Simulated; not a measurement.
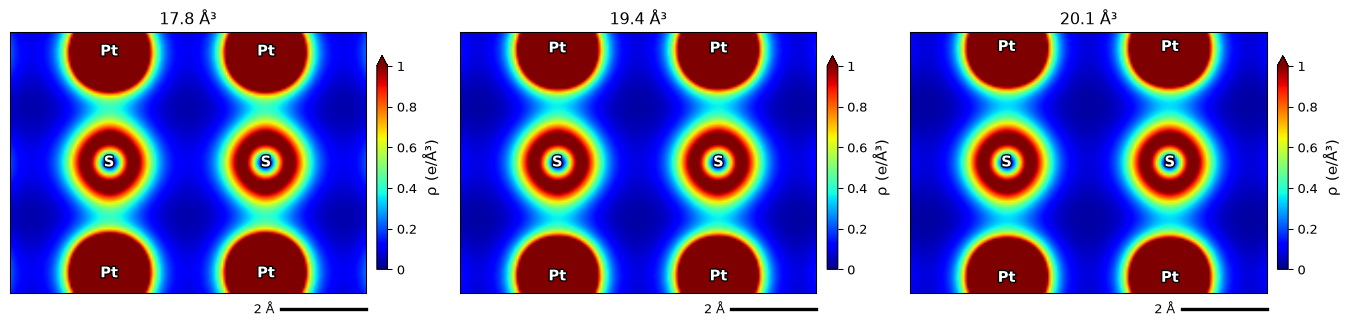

PtS. The valence pseudo-density of cells scaled evenly to different volumes (given per atom above each panel), on the (011̄) plane of each (indices in the axes of the cell below), at one length scale and on one colour scale.

A generated structure, not necessarily the stable one; built by placing these elements on a known structure type.

Theory: Kohn-Sham DFT of a periodic cell, PBE, built-in PAW.

The largest cell:

```cif
data_structure
_symmetry_space_group_name_H-M 'P 1'
_symmetry_Int_Tables_number 1
_cell_length_a 3.8465
_cell_length_b 3.8465
_cell_length_c 3.8465
_cell_angle_alpha 60.000
_cell_angle_beta 60.000
_cell_angle_gamma 60.000
_cell_volume 40.24
loop_
_atom_site_label
_atom_site_type_symbol
_atom_site_fract_x
_atom_site_fract_y
_atom_site_fract_z
_atom_site_occupancy
Pt1 Pt 0.50000 0.50000 0.50000 1
S1 S 0.00000 0.00000 0.00000 1
```

| volume (Å³/atom) | Pt–S contact in the plane (Å) | ρ at its midpoint (e/Å³) | pressure (GPa) | 
| --- | --- | --- | --- |
| 17.84 | 2.613 | 0.418 | −11.7 | 
| 18.98 | 2.668 | ? | ? | 
| 19.36 | 2.685 | 0.363 | −17.2 | 
| 20.12 | 2.720 | 0.340 | −18.9 | 

Question: Estimate the missing row, and compare with the calculation.

Answer: Over the known rows ln ρ falls by 1.93 per Å of Pt–S distance (a least-squares line), which gives 0.376 e/Å³ at 2.668 Å; the calculation gives 0.376 e/Å³. For the pressure, a straight line in volume between the neighbouring rows gives −15.8 GPa; the calculation gives −16.1.

Cost: 4 timed runs behind this (PBE single point; inputs of 2 atoms) took 1.1 to 1.2 s of wall time each, on one thread of Intel Xeon at 2.3 GHz. Launch command: `dft run input.yaml --threads 1 --pin off --max-ram 3584MiB --backend cpu --events-out ev --progress --plain --runs-dir out`. The hosts were shared, and the program was a development build.
